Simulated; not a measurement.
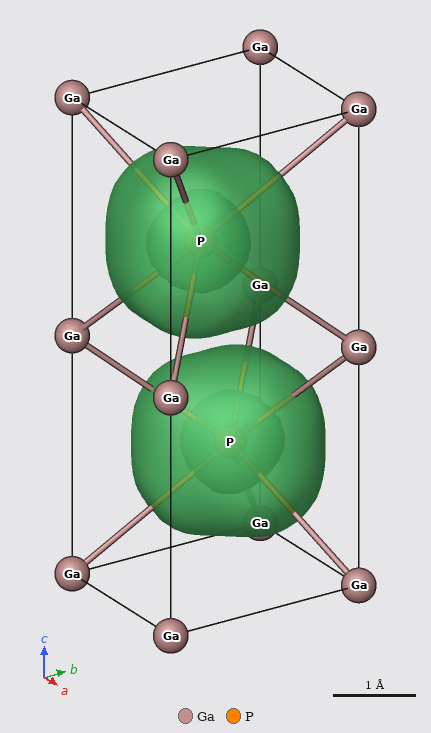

GaP. Isosurface of the ELF at 0.65 (green), seen slightly off an axis. Only the valence region is drawn (cores and ρ < 0.01 e/Å³ removed). Sticks mark near contacts.

Space group P6₃/mmc; started from the NiAs prototype, which need not be the ambient phase.

Theory: DFT, r2SCAN+rVV10, plane waves, PAW.

In a PAW calculation such maps are meaningful between the atoms, not at the nuclei.

Input

```
crystal:
  lattice:
    - [3.561549096, 0.0, 0.0]
    - [-1.780774548, 3.084391994, 0.0]
    - [0.0, 0.0, 6.0517858822]
  atoms:
    - { symbol: Ga, position: [0.0, 0.0, 0.0] }
    - { symbol: Ga, position: [0.0, 0.0, 0.5] }
    - { symbol: P, position: [0.3333333333, 0.6666666667, 0.25] }
    - { symbol: P, position: [0.6666666667, 0.3333333333, 0.75] }
kpoints:
  mp_grid: { grid: [12, 12, 4] }
hamiltonian:
  xc: r2scan
  dispersion: rvv10
scf:
  occupations: { method: fermi_dirac, width: 0.03 }
relax:
  f_tol: 0.01
  cell: {}
  max_steps: 120
output:
  write_density: true
  write_potential: true
  elf: true
  volumetric_format: npy
```

Launched as:

```sh
dft run input.yaml --threads 2 --pin off --max-ram 20275MiB --backend cpu --events-out ev --progress --plain --runs-dir out
```

Below, planes, directions and counts refer to the conventional cell (a = 3.58 Å, b = 3.58 Å, c = 6.02 Å, α = 90.00°, β = 90.00°, γ = 120.00°).

The fields are those of the relaxed geometry.

**Where are the electrons localised?**

The ELF exceeds this value in two regions on P in which the atom's valence shell and bonds are merged, counted in one cell of 4 atoms. Any copies at cell faces, edges or corners count once. Profiles from the grid: Ga–P (2.56 Å): the ELF peaks at about 0.85 in the valence shell of P, 0.9 Å from its nucleus, and is about 0.65 at the midpoint.

The r2SCAN+rVV10 relaxation behind this (4 atoms in its input) took 29 s (wall time) on 2 threads of AMD EPYC 7R13 (Zen 3), with a peak memory of 0.85 GiB. The host was shared with other jobs. The program was a development build.
